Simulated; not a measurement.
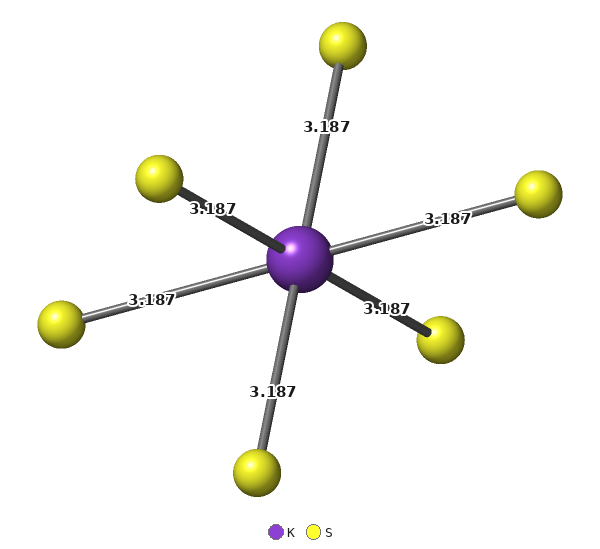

The surroundings of site K1 (at 0.000, 0.000, 0.000) in KInS2 in space group R-3m, with bond lengths in Å.

The cell is taken from the geometry relaxed with DFT, PBE, plane waves, PAW; the starting structure was generated, so it need not be a known form of this composition.

```
K In S
1.0
     3.94248    0.00000    0.00000
    -1.97124    3.41429    0.00000
     0.00000    0.00000   21.98832
K In S
3 3 6
Direct
  0.00000 0.00000 0.00000
  0.66667 0.33333 0.33333
  0.33333 0.66667 0.66667
  0.66667 0.33333 0.83333
  0.33333 0.66667 0.16667
  0.00000 0.00000 0.50000
  0.33333 0.66667 0.89857
  0.00000 0.00000 0.76810
  0.00000 0.00000 0.23190
  0.66667 0.33333 0.10143
  0.66667 0.33333 0.56524
  0.33333 0.66667 0.43476
```

Bond valence s = exp((R0 − d)/b), R0 fitted to published crystal structures with b = 0.37 Å; R0 in Å: K+–S 2.580.

> Calculate the bond-valence sum of K1 from the bonds drawn.

6 × 0.194 = 1.16 v.u., against a formal valence of 1: overbonded (bonds short for this ion) by 0.16.

Further R0 (Å): In3+–S 2.349.

> And over the whole structure?

```tsv
site	x, y, z	formal valence	bond-valence sum	difference
K1	0.000, 0.000, 0.000	+1	1.16	0.16
In1	0.667, 0.333, 0.833	+3	2.39	-0.61
S1	0.333, 0.667, 0.899	−2	1.78	-0.22
```

These sums include all anions within 5 Å. The global instability index (root mean square of the differences over all atoms) is 0.35 v.u.: above 0.2, which by the usual rule of thumb marks a strained structure, or a parameter that doesn't suit the bond. Cells relaxed with PBE tend to have slightly long bonds, which would lower such sums; a cell held at other lengths needn't follow.

Timing: the PBE relaxation behind this (4 atoms in its input) took 24 s (wall time) on 2 threads of Intel Xeon Platinum 8259CL (Skylake/Cascade Lake). The command was `dft run input.yaml --threads 2 --pin off --max-ram 2211MiB --backend cpu --events-out ev --progress --plain --runs-dir out`. The host was shared with other jobs. The program was a development build.
